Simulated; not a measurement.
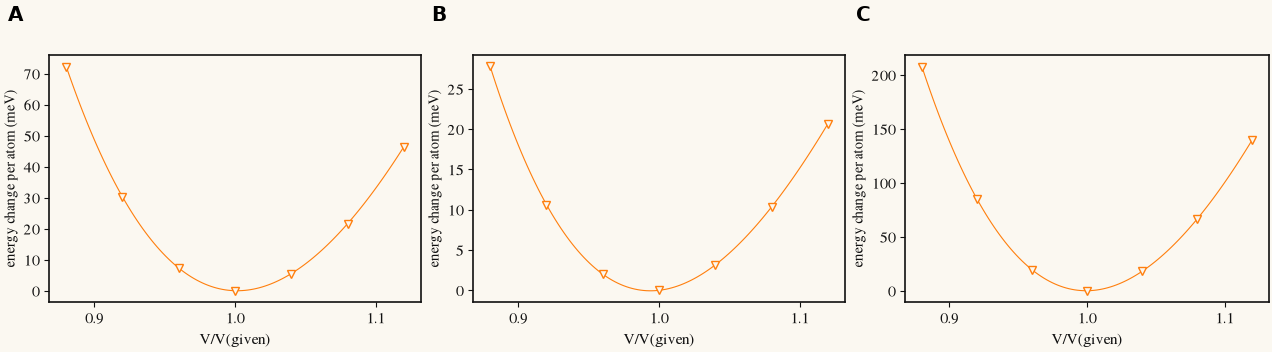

Each panel shows the energy change per atom against V/V(given) for one of these solids: Mo, P6/mmm (No. 191), 16.3 Å³/atom; Sb, Fd-3m (No. 227), 43.9 Å³/atom; Tl, Fd-3m (No. 227), 48.2 Å³/atom.

Computed with an electronic-structure code: plane-wave DFT, scalar-relativistic PAW made under PBE with cores redone for the functional, no dispersion; the given relaxed cell is scaled uniformly, energy at zero smearing counts from the unscaled cell, pressure at the given Fermi-Dirac smearing is positive in compression. Level: revPBE, no spin polarisation.

Match the panels to the solids.

A is Sb (energy change per atom from 0.00 meV to 72.30 meV, V0 43.94 Å³/atom, B0 29 GPa); B is Tl (energy change per atom from 0.00 meV to 27.78 meV, V0 47.87 Å³/atom, B0 11 GPa); C is Mo (energy change per atom from 0 meV to 208 meV, V0 16.28 Å³/atom, B0 230 GPa).

Time and hardware: 21 timed runs behind this (revPBE equation of state; inputs of 2 to 3 atoms) took 0.82 to 5.5 s of wall time each (median 2.7 s), on 2 threads (processor not recorded). The program was a development build.
